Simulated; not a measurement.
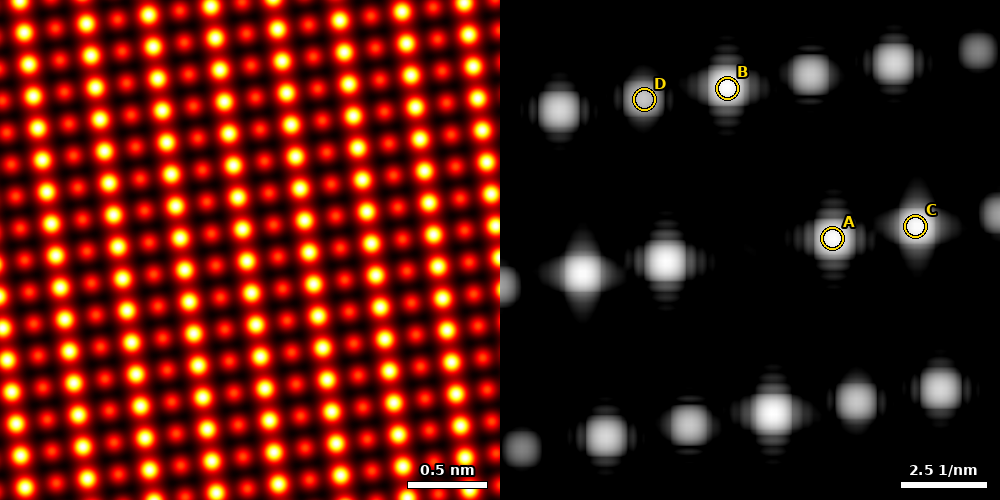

iDPC-like image of a crystal. Simulated as the projected potential of neutral atoms (B = 0.3 Å²) blurred by a 0.74 Å probe, the thin-sample limit of integrated differential phase contrast. The display is stretched by a gamma of 0.8; percentages refer to the linear signal.

The right panel is the modulus of the image's Fourier transform on a logarithmic scale.

> Which lattice spacings do the marked spots stand for, and what angle do A and B enclose?

A: 4.0 Å, B: 2.1 Å, C: 2.0 Å, D: 1.8 Å; A and B enclose about 90°.

The crystal is ThAs (P-6m2, No. 187) along [210]; the spots are (001), (1 -2 0), (002) and (1 -2 -1). Model: the geometry given to an electronic-structure calculation, possibly off equilibrium; the starting structure was generated, so it need not be a known form of this composition.

Run time: the LDA single point behind this (2 atoms in its input) took 2.6 s (wall time) on 4 threads (processor not recorded). The program was a development build.
